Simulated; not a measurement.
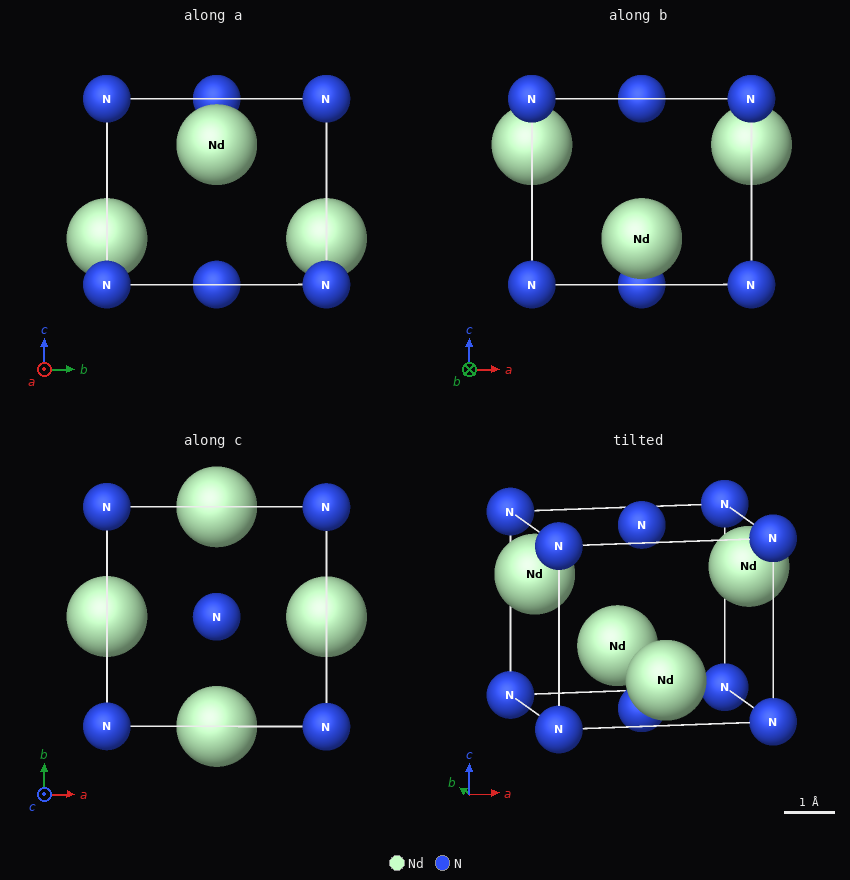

Drawn in the spheres-only manner and seen along the a axis, along the b axis, along the c axis and slightly off an axis. One unit cell is framed, with atoms on its boundary repeated.

Lattice parameters: a = 4.397 Å, b = 4.397 Å, c = 3.722 Å, α = 90.00°, β = 90.00°, γ = 90.08°. Put a along x and b in the xy plane.

**Give the structure in the form of a POSCAR file, with free fractional coordinates to two decimals.**

```
Nd N
1.0
     4.397    0.000    0.000
    -0.006    4.397    0.000
     0.000    0.000    3.722
Nd N
2 2
Direct
  0.50 0.00 0.25
  0.00 0.50 0.75
  0.00 0.00 0.00
  0.50 0.50 0.00
```

Origin of the cell: a structure type filled with these elements by a generator (whether the compound takes this form wasn't checked). The geometry comes from a coarse first relaxation with the program, DFT PBE+U, scalar-relativistic, plane waves, PAW.

Cost: the PBE+U fixed-volume relaxation behind this (4 atoms in its input) took 3.9 min on 2 threads (processor not recorded). Command: `dft run input.yaml --threads 2 --pin off --max-ram 2662MiB --backend cpu --events-out ev --progress --plain --runs-dir out`. The program was a development build.
